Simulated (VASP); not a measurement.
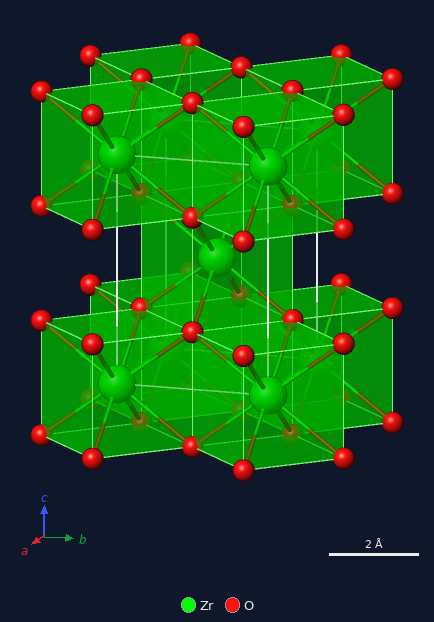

**Figure 1.** The input geometry (polyhedral view of the cell 2 times as large as that of the calculation, set on its symmetry axes, seen slightly off an axis; polyhedra are completed across the faces of the cell).

# Band-structure calculation of ZrO$_{2}$

System: ZrO$_{2}$ (I4/mmm, 3 atoms in the cell).
Method: DFT, r2SCAN, plane waves, PAW (VASP 6.6.1).

The structure was built on a prototype by a generator. The geometry comes from this level: r2SCAN (a point of a series of strains). It belongs to a series of runs on one base structure; here: uniaxial_x strain +5.0%.

### OSZICAR
```
N       E                     dE             d eps       ncg     rms          rms(c)
DAV:   1     0.158310862986E+03    0.15831E+03   -0.14445E+04  2242   0.131E+03
DAV:   2    -0.519459240672E+02   -0.21026E+03   -0.20387E+03  2747   0.350E+02
DAV:   3    -0.616667066819E+02   -0.97208E+01   -0.96519E+01  3286   0.704E+01
DAV:   4    -0.619030685282E+02   -0.23636E+00   -0.23503E+00  3089   0.872E+00
DAV:   5    -0.619059536907E+02   -0.28852E-02   -0.28840E-02  2733   0.911E-01    0.225E+01
DAV:   6    -0.455239350701E+02    0.16382E+02   -0.15139E+01  2653   0.362E+01    0.594E+00
DAV:   7    -0.457004628883E+02   -0.17653E+00   -0.12027E+00  2733   0.853E+00    0.414E+00
DAV:   8    -0.457545933388E+02   -0.54130E-01   -0.50749E-01  2440   0.537E+00    0.144E+00
DAV:   9    -0.457264445983E+02    0.28149E-01   -0.15019E-01  2436   0.278E+00    0.586E-01
DAV:  10    -0.457272324945E+02   -0.78790E-03   -0.16466E-02  2412   0.123E+00    0.590E-01
DAV:  11    -0.457265346962E+02    0.69780E-03   -0.47118E-03  2499   0.612E-01    0.462E-02
DAV:  12    -0.457265385834E+02   -0.38872E-05   -0.19767E-04  2652   0.126E-01    0.786E-02
DAV:  13    -0.457265395831E+02   -0.99971E-06   -0.33113E-05  2518   0.598E-02    0.582E-03
DAV:  14    -0.457265390390E+02    0.54415E-06   -0.40212E-06  2863   0.141E-02    0.257E-03
DAV:  15    -0.457265395432E+02   -0.50424E-06   -0.14177E-07  1879   0.328E-03    0.260E-03
DAV:  16    -0.457265395488E+02   -0.56066E-08   -0.99303E-08  1499   0.237E-03
   1 F= -.45726540E+02 E0= -.45726540E+02  d E =0.000000E+00
       N       E                     dE             ncg
DAV:   1     0.231057623568E+04   -0.46354E+04      228
DAV:   2     0.106953593704E+04   -0.12410E+04      273
DAV:   3     0.101353685903E+04   -0.55999E+02      330
DAV:   4     0.101226598364E+04   -0.12709E+01      304
DAV:   5     0.101224917159E+04   -0.16812E-01      303
DAV:   6     0.101224881661E+04   -0.35499E-03      282
DAV:   7     0.101224880313E+04   -0.13479E-04      297
DAV:   8     0.101224880266E+04   -0.46415E-06      181
DAV:   9     0.101224880265E+04   -0.17838E-07      167
```

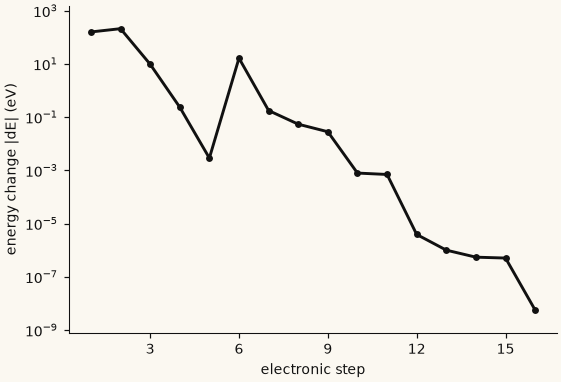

**Figure 2.** Convergence of the self-consistent field: energy change |dE| against the electronic step. It takes 16 electronic steps. The density is held fixed in the first few steps, and dE rises again when its update begins.

### Parts of OUTCAR
```
k-points           NKPTS =     59   k-points in BZ     NKDIM =     59   number of bands    NBANDS=     19

   NELECT =      24.0000    total number of electrons

   dimension x,y,z NGX =    28 NGY =   28 NGZ =   28
   dimension x,y,z NGXF=    56 NGYF=   56 NGZF=   56

  energy-cutoff  :      520.00
  volume of cell :       34.60
      direct lattice vectors                 reciprocal lattice vectors
     0.000000000  2.544713587  2.544713587    -0.187129302  0.196485767  0.196485767
     2.671949267  0.000000000  2.544713587     0.187129302 -0.196485767  0.196485767
     2.671949267  2.544713587  0.000000000     0.187129302  0.196485767 -0.196485767

 k-points in reciprocal lattice and weights: KPOINTS created by Atomic Simulation Env
   0.00000000  0.00000000  0.00000000       0.002
   0.12500000  0.00000000  0.00000000       0.016
   0.25000000  0.00000000  0.00000000       0.016
   0.37500000  0.00000000  0.00000000       0.016
   0.50000000  0.00000000  0.00000000       0.008
   0.12500000  0.12500000  0.00000000       0.008
   0.25000000  0.12500000  0.00000000       0.031
   0.37500000  0.12500000  0.00000000       0.031
   0.50000000  0.12500000  0.00000000       0.031
  -0.37500000  0.12500000  0.00000000       0.031
  -0.25000000  0.12500000  0.00000000       0.031
  -0.12500000  0.12500000  0.00000000       0.016
   0.25000000  0.25000000  0.00000000       0.008
   0.37500000  0.25000000  0.00000000       0.031
   0.50000000  0.25000000  0.00000000       0.031
  -0.37500000  0.25000000  0.00000000       0.031
  -0.25000000  0.25000000  0.00000000       0.016
   0.37500000  0.37500000  0.00000000       0.008
   0.50000000  0.37500000  0.00000000       0.031
  -0.37500000  0.37500000  0.00000000       0.016
   0.50000000  0.50000000  0.00000000       0.004
   0.00000000  0.12500000  0.12500000       0.004
   0.25000000  0.12500000  0.12500000       0.008
   0.37500000  0.12500000  0.12500000       0.016
   0.50000000  0.12500000  0.12500000       0.016
  -0.37500000  0.12500000  0.12500000       0.016
  -0.25000000  0.12500000  0.12500000       0.016
  -0.12500000  0.12500000  0.12500000       0.016
   0.37500000  0.25000000  0.12500000       0.016
   0.50000000  0.25000000  0.12500000       0.031
  -0.37500000  0.25000000  0.12500000       0.031
  -0.25000000  0.25000000  0.12500000       0.031
  -0.12500000  0.25000000  0.12500000       0.016
   0.25000000  0.37500000  0.12500000       0.016
   0.50000000  0.37500000  0.12500000       0.016
  -0.37500000  0.37500000  0.12500000       0.031
  -0.25000000  0.37500000  0.12500000       0.016
   0.25000000  0.50000000  0.12500000       0.031
   0.37500000  0.50000000  0.12500000       0.016
  -0.37500000  0.50000000  0.12500000       0.008
   0.25000000 -0.37500000  0.12500000       0.016
   0.37500000 -0.37500000  0.12500000       0.031
   0.50000000 -0.37500000  0.12500000       0.008
   0.37500000 -0.25000000  0.12500000       0.016
   0.00000000  0.25000000  0.25000000       0.004
   0.50000000  0.25000000  0.25000000       0.008
  -0.37500000  0.25000000  0.25000000       0.016
  -0.25000000  0.25000000  0.25000000       0.016
  -0.12500000  0.25000000  0.25000000       0.016
  -0.37500000  0.37500000  0.25000000       0.016
  -0.25000000  0.37500000  0.25000000       0.031
  -0.12500000  0.37500000  0.25000000       0.016
  -0.25000000  0.50000000  0.25000000       0.008
   0.50000000 -0.25000000  0.25000000       0.004
   0.00000000  0.37500000  0.37500000       0.004
  -0.25000000  0.37500000  0.37500000       0.008
  -0.12500000  0.37500000  0.37500000       0.016
  -0.12500000  0.50000000  0.37500000       0.008
   0.00000000  0.50000000  0.50000000       0.002

 E-fermi :   6.8208

 k-point     1 :       0.0000    0.0000    0.0000
  band No.  band energies     occupation
      1     -43.4585      2.00000
      2     -20.5554      2.00000
      3     -20.5554      2.00000
      4     -20.5239      2.00000
      5     -12.5765      2.00000
      6     -10.1955      2.00000
      7       1.3530      2.00000
      8       1.3530      2.00000
      9       1.3885      2.00000
     10       5.4697      2.00000
     11       6.0717      2.00000
     12       6.0717      2.00000
     13       9.8371      0.00000
     14      10.2979      0.00000
     15      13.2473      0.00000
     16      15.7079      0.00000
     17      15.7274      0.00000
     18      15.7274      0.00000
     19      20.9905      0.00000

 k-point     2 :       0.1250    0.0000    0.0000
  band No.  band energies     occupation
      1     -43.4530      2.00000
      2     -20.6404      2.00000
      3     -20.5623      2.00000
      4     -20.5415      2.00000
      5     -12.3834      2.00000
      6     -10.3332      2.00000
      7       1.5054      2.00000
      8       1.5105      2.00000
      9       1.7501      2.00000
     10       5.2108      2.00000
     11       5.7338      2.00000
     12       5.8050      2.00000
     13      10.1223      0.00000
     14      10.5083      0.00000
     15      13.6960      0.00000
     16      15.2491      0.00000
     17      15.5057      0.00000
     18      15.5179      0.00000
     19      20.8225      0.00000

 k-point     3 :       0.2500    0.0000    0.0000
  band No.  band energies     occupation
      1     -43.4398      2.00000
      2     -20.8497      2.00000
      3     -20.5790      2.00000
      4     -20.5669      2.00000
      5     -11.9575      2.00000
      6     -10.5943      2.00000
      7       1.8356      2.00000
      8       1.8937      2.00000
      9       2.6638      2.00000
     10       4.6760      2.00000
     11       5.1281      2.00000
     12       5.2904      2.00000
     13      10.5942      0.00000
     14      10.7683      0.00000
     15      13.3621      0.00000
     16      15.1069      0.00000
     17      15.1362      0.00000
     18      15.6297      0.00000
     19      20.1207      0.00000

 k-point     4 :       0.3750    0.0000    0.0000
  band No.  band energies     occupation
      1     -43.4265      2.00000
      2     -21.0448      2.00000
      3     -20.5955      2.00000
      4     -20.5909      2.00000
      5     -11.6826      2.00000
      6     -10.6638      2.00000
      7       2.1363      2.00000
      8       2.3104      2.00000
      9       3.5466      2.00000
     10       4.1648      2.00000
     11       4.8025      2.00000
     12       4.9073      2.00000
     13      10.6943      0.00000
     14      10.7765      0.00000
     15      12.6464      0.00000
     16      14.9118      0.00000
     17      14.9256      0.00000
     18      16.0340      0.00000
     19      20.1810      0.00000

 k-point     5 :       0.5000    0.0000    0.0000
  band No.  band energies     occupation
      1     -43.4210      2.00000
      2     -21.1218      2.00000
      3     -20.6023      2.00000
      4     -20.6008      2.00000
      5     -11.6531      2.00000
      6     -10.5961      2.00000
      7       2.2438      2.00000
      8       2.4886      2.00000
      9       3.8917      2.00000
     10       3.9533      2.00000
     11       4.7470      2.00000
     12       4.7858      2.00000
     13      10.5673      0.00000
     14      10.7617      0.00000
     15      12.5072      0.00000
     16      14.8896      0.00000
     17      14.9014      0.00000
     18      15.7552      0.00000
     19      20.7104      0.00000

 [... the levels of 53 k-points are left out ...]

 k-point    59 :       0.0000    0.5000    0.5000
  band No.  band energies     occupation
      1     -43.4130      2.00000
      2     -21.1698      2.00000
      3     -20.6799      2.00000
      4     -20.6799      2.00000
      5     -11.1227      2.00000
      6     -10.7982      2.00000
      7       0.7129      2.00000
      8       3.2704      2.00000
      9       3.2704      2.00000
     10       5.1029      2.00000
     11       5.1029      2.00000
     12       6.0759      2.00000
     13      10.4055      0.00000
     14      11.3514      0.00000
     15      11.8869      0.00000
     16      13.5900      0.00000
     17      13.5901      0.00000
     18      19.9372      0.00000
     19      20.2317      0.00000

  Total       -5.4329784     -0.8311617     -0.8311617      0.0000000      0.0000000      0.0000000
  in kB     -251.5431750    -38.4822189    -38.4822189      0.0000000      0.0000000      0.0000000
  external PRESSURE =    -109.5025376 kB  Pullay stress =       0.0000000 kB

 POSITION                                       TOTAL-FORCE (eV/Angst)
 -----------------------------------------------------------------------------------
      0.00000      0.00000      0.00000        -0.000000      0.000000      0.000000
      1.33597      1.27236      1.27236         0.000000      0.000000     -0.000000
      4.00792      3.81707      3.81707        -0.000000     -0.000000     -0.000000
 -----------------------------------------------------------------------------------
    total drift:                                0.000000      0.000000      0.000000

  FREE ENERGIE OF THE ION-ELECTRON SYSTEM (eV)
  ---------------------------------------------------
  free  energy   TOTEN  =       -45.7265395488 eV

  energy  without entropy=      -45.7265395488  energy(sigma->0) =      -45.72653955
```

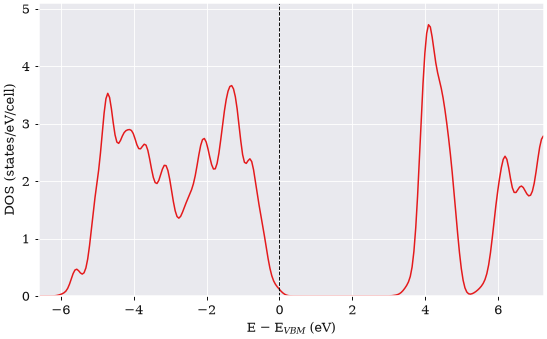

**Figure 3.** Density of states (the curve is built from the levels of the k mesh with Gaussians 0.3 eV wide, which also blur the band edges), with energies from the valence-band top. There is a gap of 3.26 eV on the k-point mesh. Small ripples come from the finite k-point mesh.

The run was set up as follows.

### INCAR
```
ENCUT = 520.000000
SIGMA = 0.010000
EDIFF = 1.00e-07
ALGO = Normal
METAGGA = R2SCAN
PREC = Accurate
IBRION = -1
ISIF = 2
ISMEAR = 0
NBANDS = 19
NELM = 120
NSW = 0
LASPH = .TRUE.
LCHARG = .TRUE.
LELF = .TRUE.
LWAVE = .FALSE.
LREAL = .FALSE.
```

### KPOINTS
```
KPOINTS created by Atomic Simulation Environment
0
Gamma
8 8 8
0 0 0
```

### KPOINTS_OPT
```
special points
6
Reciprocal
0.0000000000 0.0000000000 0.0000000000 1
0.5000000000 0.0000000000 0.5000000000 1
0.6250000000 0.2500000000 0.6250000000 1
0.3750000000 0.3750000000 0.7500000000 1
0.5000000000 0.5000000000 0.5000000000 1
0.5000000000 0.2500000000 0.7500000000 1
```

### POSCAR
```
Zr O
 1.0000000000000000
     0.0000000000000000    2.5447135874000000    2.5447135874000000
     2.6719492667000000    0.0000000000000000    2.5447135874000000
     2.6719492667000000    2.5447135874000000    0.0000000000000000
 Zr  O
   1   2
Cartesian
  0.0000000000000000  0.0000000000000000  0.0000000000000000
  1.3359746333500000  1.2723567937000000  1.2723567937000000
  4.0079239000499998  3.8170703810999997  3.8170703810999997
```

Launched with:
```bash
mpirun -np 1 vasp_std
```

### Results in brief

| quantity | value |
| --- | --- |
| outcome | converged |
| space group (tolerance 0.01 Å) | I4/mmm (139) |
| electrons treated | 24 |
| free energy | −45.7265 eV |
| Fermi energy | 6.821 eV |
| band gap | 3.26 eV |
| pressure | −10.95 GPa |
| largest force (length of the vector) | under 0.001 eV/Å |
| hardware | 1 CPU thread, shared host |
| wall time | 3.7 min |
| peak memory | 0.21 GiB |

Hardware: one MPI rank of Intel Xeon Platinum 8488C. The machine was shared with other jobs.
